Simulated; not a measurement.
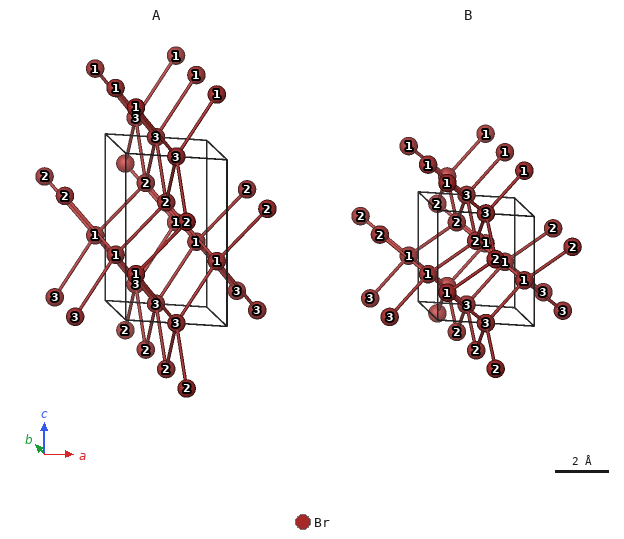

Two geometries of crystalline Br (a generated structure, set up in P6_422) (coarse preliminary run), drawn at one scale. One is the start of a relaxation, the other its converged end. The picture is a ball-and-stick view of the cell of the calculation, repeated 1 × 2 × 1 with one cell outlined, seen slightly off an axis.

All numbers below come from DFT PBE, scalar-relativistic, plane waves, PAW. Set-up: plane-wave cutoff 420 eV; k-point mesh 6 × 6 × 4; occupations gaussian; smearing width 0.1 eV; no spin polarisation; cell and atoms relaxed; force threshold 0.04 eV/Å; at most 70 steps.

> Which one is relaxed?

Structure A is the relaxed one. Over 11 accepted moves (13 points after the start) the energy falls by 1833 meV per atom. All forces vanish by symmetry, so only the cell relaxes. The pressure goes from 60.33 to −0.17 GPa. At 2 points the geometry stayed and the basis and grid were re-selected for the new cell (energy shift of 59.5 meV per atom at most each time). The atoms keep their places relative to the cell (all moves are under 0.005 Å). The volume changes by +68.1 %, with a = b 3.877 → 4.076 Å (+5.1 %), c 4.245 → 6.455 Å (+52.1 %). Some distances before and after: Br1–Br2 2.400 → 2.964 Å. Among the angles between lasting bonds that change: Br2–Br1–Br2 107.7° → 86.9°, Br2–Br1–Br3 91.2° → 106.9°, Br2–Br1–Br3 132.4° → 139.8°. The space group stays P6_422 (No. 181). The run took 29 s on 1 thread of Intel(R) Xeon(R) Processor @ 2.70GHz, with other jobs on the host, peak memory 0.38 GiB.

Limits of the set-up: the k-point mesh may be coarse for a cell with partly filled bands; an odd number of electrons was run without spin polarisation, which fails if the electron would localise.
